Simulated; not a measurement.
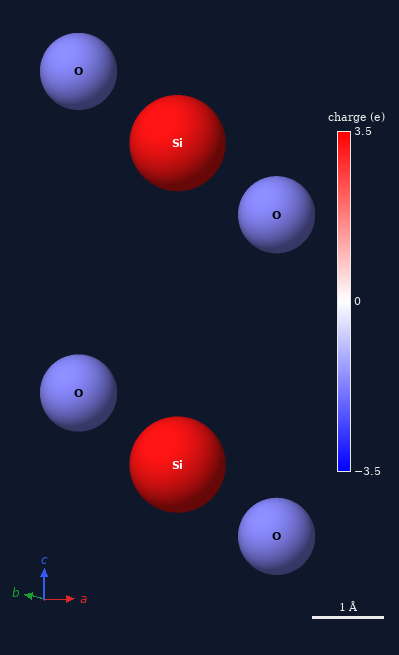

The crystal in a spheres-only representation, seen from the side at a slight tilt. The cell isn't outlined and the vacuum is left out. The atoms of this SiO2 cell are coloured by their Bader charge.

Setup: DFT LDA, scalar-relativistic, plane waves, PAW; a basis cut at 420 eV, a 12×12×1 sampling of the Brillouin zone, Gaussian smearing of 0.02 eV, no spin polarisation.

> What charges do the elements carry?

Most positive: Si; most negative: O. Charges: about Si +3.2 e; O -1.6 e.

The structure was taken from a structure type filled with these elements by a generator (whether the compound takes this form wasn't checked). Earlier steps of the study may have refined or changed the cell and positions. The program was used for an electronic-structure calculation on it.

At this level of theory the cell isn't at rest (forces up to 0.7 eV/Å), so its distances can differ from those at equilibrium, the more so the softer the solid.

Timing: the LDA single point behind this (6 atoms in its input) took 71 s of wall time on one thread of AMD EPYC 9R45 (Zen 5), with a peak memory of 0.72 GiB. The host was shared, so the time is rough. The program was a development build.
